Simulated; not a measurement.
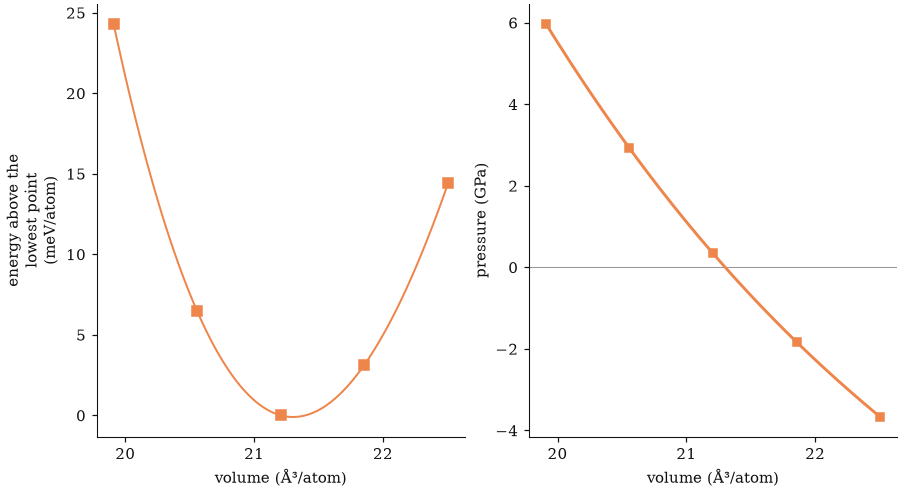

The figure shows the energy above the lowest point and pressure against volume for BaO, space group Fm-3m (No. 225) (one of a set of cubic test structures, which need not be the stable phase).

Method: equation of state of a cubic crystal from periodic Kohn-Sham density functional theory without spin, third-order Birch-Murnaghan fit to the free energies; pressure corrected for the finite basis (development build). Level: r2SCAN.

- structure type: rock salt
- atoms in cell: 2
- space group number: 225
- lattice centring: face-centred primitive
- k mesh: 11×11×11
- occupation method: Fermi–Dirac
- occupation width: 0.1 eV
- wave cutoff: 1050 eV
- datasets: hand-made PAW
- density tolerance: 1e−09 eV
- bands: 12
- density cutoff ratio: 8
- search for lower states: default
- xc grid level: 2

**How stiff is the solid, and where is its volume at rest?**

A third-order Birch–Murnaghan fit gives V0 = 21.30 Å³/atom, B0 = 75.7 GPa and B′ = 4.5.

**What does the pressure do across the range?**

It falls from 5.979 GPa at volume 19.91 Å³/atom to −3.672 GPa at 22.50 Å³/atom, and changes sign near 21.31 Å³/atom.
